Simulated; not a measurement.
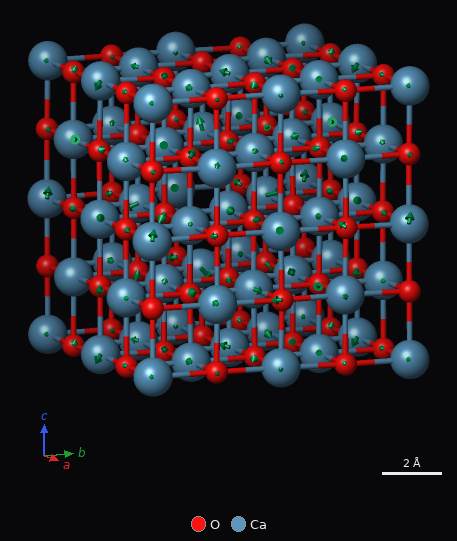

A relaxation of a defect cell of composition O31Ca32. The starting structure is drawn; green arrows show the displacements, magnified 10 times.

A ball-and-stick model of the cell of the calculation, seen slightly off an axis.

Theory: DFT, PBEsol, PAW, plane waves. (plane-wave cutoff 420 eV; k-point mesh 1 × 1 × 1; mesh shifted by (0.25, 0.25, 0.25); no spin polarisation; atoms relaxed in a fixed cell; force threshold 0.03 eV/Å; at most 80 steps)

> What happened in the run?

After 1 geometry step the energy has fallen by 0.304 eV per cell of the calculation. Largest force component: 0.7 eV/Å at the start, 0.027 eV/Å at the end. The atom that moves furthest is a Ca atom (0.068 Å roughly along [1 3 1]). Largest moves by element: Ca 0.068 Å, O 0.054 Å. The lattice vectors keep their values. Near-neighbour distances that change, for instance: Ca–Ca 3.357 → 3.442 Å, Ca–O 2.413 → 2.331 Å, Ca–O 2.304 → 2.381 Å, Ca–O 2.453 → 2.388 Å. Among the angles between lasting bonds that change: O–Ca–O 176.2° → 179.9°, Ca–O–Ca 177.0° → 179.9°, Ca–O–Ca 89.2° → 92.0°.

The PBEsol relaxation behind this (63 atoms in its input) needed 1.7 min on 7 threads of Arm Neoverse V2. Command: `dft run in.yaml --threads 7 --pin off --max-ram 13300MiB --runs-dir r --events-out ev --progress --plain`. The host was shared, and the program was a development build.
